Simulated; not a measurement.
Single-point calculation of NiGe (part 1 of 2)

The run: single-point calculation of NiGe (R-3m, 2 atoms in the cell). Method and program: DFT r2SCAN, scalar-relativistic, plane waves, PAW, spin-polarised.

The structure was built on a prototype by a generator; it need not be a known phase. It belongs to a series of runs on one base structure; here: large parallel starting moments.

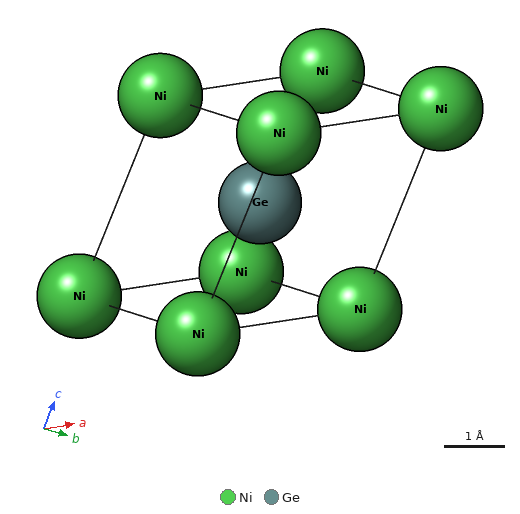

The input geometry (spheres-only view of the reduced cell, seen at an oblique angle). An atom can appear more than once, as a periodic image.

Summary:

```json
{"quantity": "outcome", "value": "converged"}
{"quantity": "space group (tolerance 0.01 Å)", "value": "R-3m (166)"}
{"quantity": "electrons treated", "value": "32"}
{"quantity": "free energy", "value": "−10148.1956 eV"}
{"quantity": "Fermi energy", "value": "16.158 eV"}
{"quantity": "gap on the k-point mesh", "value": "none (metallic)"}
{"quantity": "net moment of the cell", "value": "0.00 μB"}
{"quantity": "integrated absolute moment", "value": "0.00 μB"}
{"quantity": "pressure", "value": "0.00 GPa"}
{"quantity": "largest force (length of the vector)", "value": "under 0.001 eV/Å"}
{"quantity": "hardware", "value": "1 thread of Intel Xeon @ 2.50GHz (Skylake/Cascade Lake), 192 GiB of memory available, shared host"}
{"quantity": "wall time", "value": "4.6 min"}
{"quantity": "peak memory", "value": "0.95 GiB"}
```

Notes:

The electronic state found may not be the lowest one. Warnings of the run: starting moments were lost or changed; no lower state was ruled out.

Input:
```yaml
crystal:
  lattice:
    - [1.4835573452, 1.4835573452, 3.4858559201]
    - [1.4835573452, 3.4858559201, 1.4835573452]
    - [3.4858559201, 1.4835573452, 1.4835573452]
  atoms:
    - { symbol: Ni, position: [0.0, 0.0, 0.0], spin: 2.5 }
    - { symbol: Ge, position: [0.5, 0.5, 0.5] }
basis:
  ecutwfc: 500
kpoints:
  mp_grid: { grid: [18, 18, 18] }
hamiltonian:
  xc: r2scan
scf:
  occupations: { method: gaussian, width: 0.1 }
  lower_state_search: "off"
output:
  forces: true
  stress: true
  eigenvalues: true
  populations: true
magnetization:
  spin_polarized: true
```

Command:
```bash
dft run input.yaml --threads 1 --pin off --max-ram 2560MiB --backend cpu --events-out ev --progress --plain --runs-dir out
```

Output:
```
basis.fft_grid_basis auto: the FFT boxes are laid along the combinations [[1, 0, -1], [0, 1, -1], [0, 0, 1]] of the cell's own vectors, 2.832, 2.832 and 4.069 Å long. The dense box has 24×24×30 points. Along the cell's own vectors, as sized, it would have 30×30×30, 1.56 times as many. Of the 12 symmetry operations that the crystal satisfies within crystal.symmetry.tolerance (time reversal apart; of a slab, those that keep its plane) the dense box along the cell's own vectors carries 12, and the one as laid loses 8 of those. basis.fft_grid_basis: typed keeps the cell's own vectors: state it where this run's energies or levels are differenced outside the engine with another run's, or held beside a run that keeps those vectors.
Engine: dft, x86_64-unknown-linux-gnu
Pseudopotentials: kind: paw
Pseudopotential: Ni, paw, valence charge 18, recommended cutoff 500 eV (meta_gga), Ni.paw
Pseudopotential: Ge, paw, valence charge 14, recommended cutoff 500 eV (meta_gga), Ge.paw
Functional definition: r2SCAN
  parameter k0 = 0.174
  parameter k1 = 0.065
  parameter a1 = 4.9479
  exchange = r2scan_x(k0 = k0, k1 = k1, a1 = a1)
  correlation = r2scan_c
Crystal: 2 atoms, lattice volume = 25.871 Å³
Basis set: ecut = 500 eV, 661 PW (Γ), FFT grids on a1−a3, a2−a3, a3, exchange–correlation on 96×96×120 points (64 copies of the dense FFT grid, shifted against one another)
Bands: 22, of which v1, the nominal top of the filled ones, is band 16 counted from 1 (15 counted from 0)
Symmetry: 12 space group operations
Space group: R-3m (ITA 166), of the structure as read, at distance tolerance 3.0e-5 Å
Magnetic group: BNS 166.97 (UNI 1327), of the structure as read, at distance tolerance 3.0e-5 Å
k-points: 580 of 5832
Non-local potential: Ni, projectors of the file, l = 0: 3, l = 1: 2, l = 2: 3, l = 3: 1
Non-local potential: Ge, projectors of the file, l = 0: 2, l = 1: 2, l = 2: 3, l = 3: 1
PAW form: soft (Blöchl's): semilocal exchange-correlation on the pseudo side does not see the compensation charge
PAW frozen core: Ni, regenerated for the run's functional (the file was generated under x = pbe(κ = 0.804, μ = 0.2195149727645171), c = pbe(β = 0.06672455060314922))
PAW frozen core: Ge, regenerated for the run's functional (the file was generated under x = pbe(κ = 0.804, μ = 0.2195149727645171), c = pbe(β = 0.06672455060314922))
PAW one-centre angular grid: Ni, 590 points (default); XC on 160 Gauss nodes
PAW one-centre angular grid: Ge, 590 points (default); XC on 160 Gauss nodes
Initial density: superposition of atomic densities (chi_scale 0.1, normalization cell)
Starting moments: Σ|m| = 2.5 μB on 1 of 2 sites
Initial wavefunctions: pseudopotential atomic-orbital guess
Functional: x = r2scan, c = r2scan; τ floored in thin density (d = 2e-4 eV/Å³)
```
